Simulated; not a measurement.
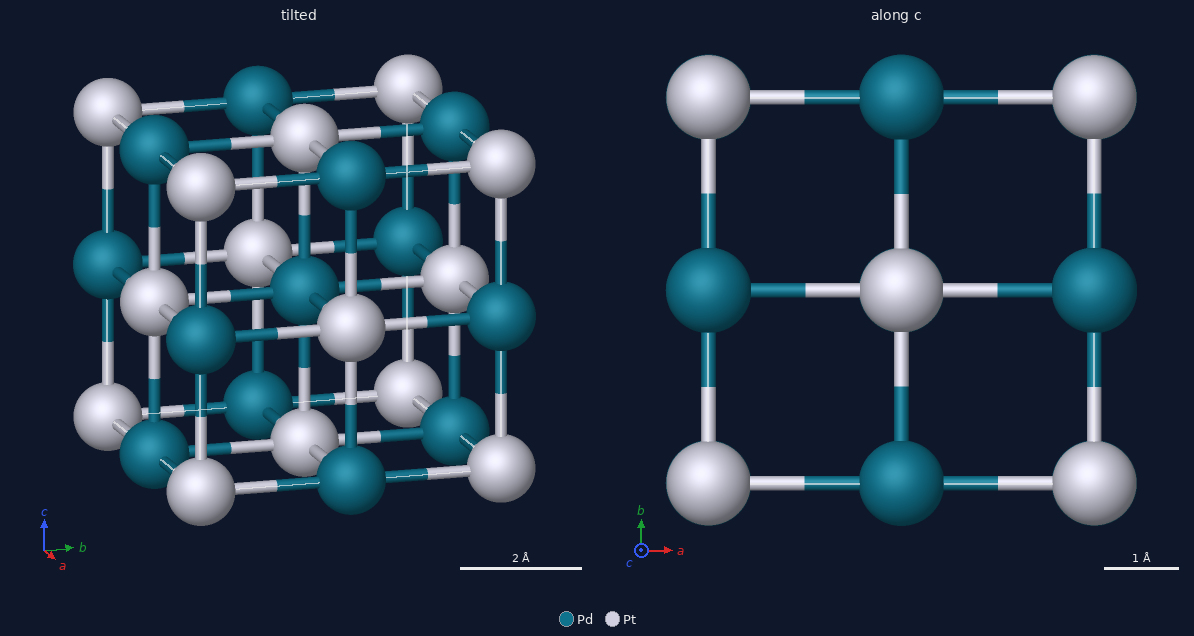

Shown here is a ball-and-stick view of the crystal, taken slightly off an axis and along the c axis. The conventional unit cell is outlined; an atom on or near a face, edge or corner is repeated at each equivalent position. Cell: a = 5.24 Å, b = 5.24 Å, c = 5.24 Å, α = 90.00°, β = 90.00°, γ = 90.00°.

Its origin is a structure type filled with these elements by a generator (whether the compound takes this form wasn't checked). Earlier steps of the study may have refined or changed the cell and positions. The program was used for an electronic-structure calculation on it.

Question: Describe the crystal.

Answer: Formula: PdPt. The lattice is face-centred cubic and the space group Fm-3m (No. 225). The arrangement is known as rock salt (NaCl type). Counting shared atoms by their share gives 4 Pd, 4 Pt, or 8 atoms. About every Pd there are six Pt in an octahedral arrangement at about 2.6 Å. Pt is linked to six Pd in an octahedral arrangement at about 2.6 Å. The bonds build a three-dimensional framework.

Computed with an electronic-structure code, DFT PBE, scalar-relativistic, plane waves, PAW. Settings: 420 eV cutoff, k-points about 0.12 Å⁻¹ apart, Gaussian smearing of 0.1 eV, no spin polarisation.

Question: What does the calculation say: metal or gapped?

Answer: No gap: in this calculation bands cross the Fermi level.

Question: State the Bader charges by element.

Answer: Pd +0.14 e; Pt -0.14 e.

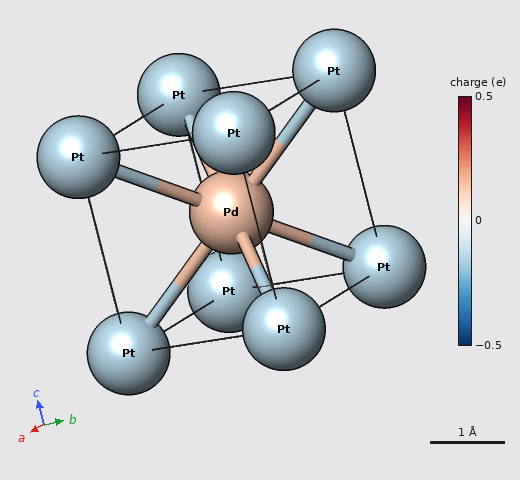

The atoms coloured by those charges. The run's cell of 2 atoms is drawn, so axes and origin can differ from the first picture.

Question: Are forces and stress small enough to call this relaxed?

Answer: Yes. All forces vanish to within 0.01 eV/Å. The pressure is 0.0 GPa, close to zero.

Cost: the PBE single point behind this (2 atoms in its input) took 17 s of wall time on one thread of Intel Xeon 6975P-C (Granite Rapids), with a peak memory of 0.47 GiB. The command was `dft run input.yaml --threads 1 --pin off --max-ram 2560MiB --backend cpu --events-out ev --progress --plain --runs-dir out`. The host was shared, and the program was a development build.
